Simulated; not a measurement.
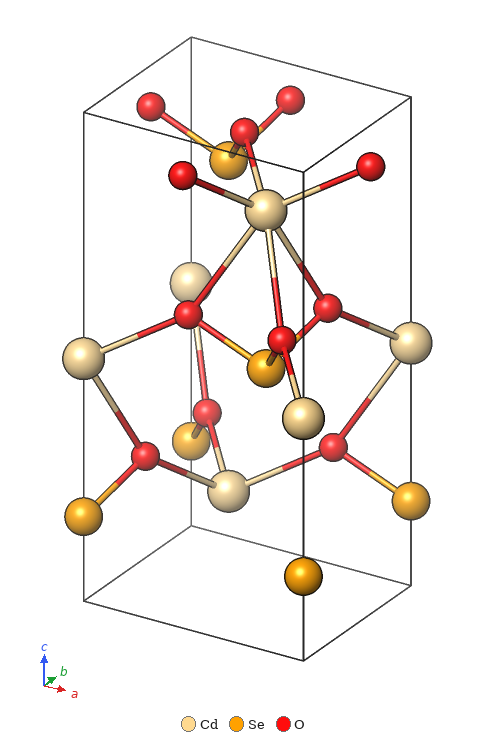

The image is a ball-and-stick drawing of a crystal, viewed slightly off an axis. Thin lines show the conventional unit cell, with boundary atoms drawn in all their periodic places. Cell: a = 6.04 Å, b = 6.04 Å, c = 9.11 Å, α = 90.00°, β = 90.00°, γ = 120.00°.

It goes back to a structure type filled with these elements by a generator (whether the compound takes this form wasn't checked). Earlier steps of the study, as a rule a relaxation of our own, may have changed the cell and positions, so they can lie some per cent off the listed ones. The program was used for an electronic-structure calculation on it.

**What can be read from this drawing?**

Its composition is CdSeO3. The symmetry is that of R3m (No. 160), on a rhombohedral (trigonal R) lattice. In the cell are 3 Cd, 3 Se, 9 O, which makes 3 formula units. Counting atoms within bonding range gives coordination numbers of Cd 6, Se 3 and O 3.

Level of theory and settings: DFT r2SCAN, scalar-relativistic, plane waves, PAW, a cutoff energy of 500 eV, k-points about 0.23 Å⁻¹ apart, Gaussian smearing of 0.02 eV, no spin polarisation.

**What is the electronic character?**

An insulator at this level, with a gap of 3.81 eV, indirect.

**What are the atomic charges by Bader's partition?**

Cd +1.38 e; Se +2.01 e; O -1.13 e.

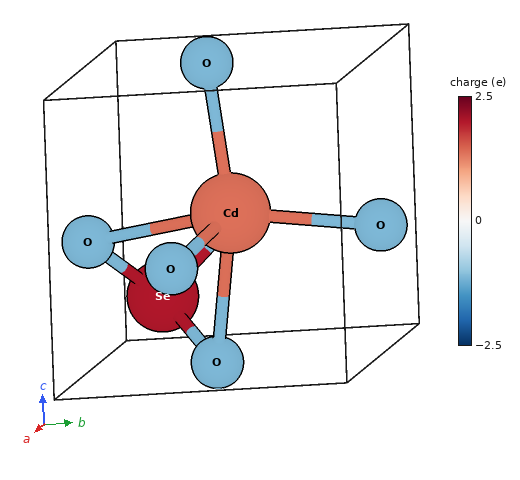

The atoms coloured by those charges. The run's cell of 5 atoms is drawn, so axes and origin can differ from the first picture.

**Is this the optimised geometry for these settings?**

No. The largest force is 0.91 eV/Å, on Se. The pressure is -3.6 GPa, so the cell would contract.

Run time: the r2SCAN single point behind this (5 atoms in its input) took 3.2 min (wall time) on one thread of AMD EPYC (Zen 3), with a peak memory of 0.69 GiB. Launch command: `dft run input.yaml --threads 1 --pin off --max-ram 2560MiB --backend cpu --events-out ev --progress --plain --runs-dir out`. The host was shared, and the program was a development build.
